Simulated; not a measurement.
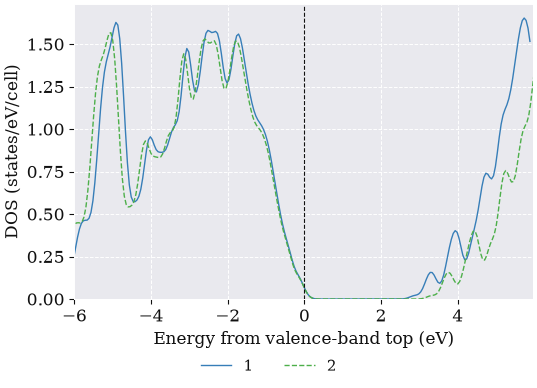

Total densities of states of BeS, space group R3m, 2 atoms in the cell, zincblende type, epitaxial (111) strain −3.0%, by two methods on the same cell. The curves are built from the levels of the k mesh with Gaussians 0.3 eV wide, which also blur the band edges. Each is counted from its own valence-band top.

> Which curve is which? The methods: PBE, r2SCAN.

1 is PBE; 2 is r2SCAN. PBE gives a gap of 2.87 eV and r2SCAN gives a gap of 3.31 eV.

Settings. PBE: DFT, PBE, plane waves, PAW, no spin polarisation, 10×10×10 k mesh, 420 eV cutoff, Fermi-Dirac smearing of 0.02 eV. r2SCAN: DFT, r2SCAN, plane waves, PAW, no spin polarisation, 10×10×10 k mesh, 500 eV cutoff.

Wall time of the runs with 2 atoms in the input: PBE single point, 1.3 s; r2SCAN single point, 3 s. They ran on 2 threads of AMD EPYC 7R13 (Zen 3). This isn't a like-for-like benchmark. The hosts were shared, and the program was a development build.
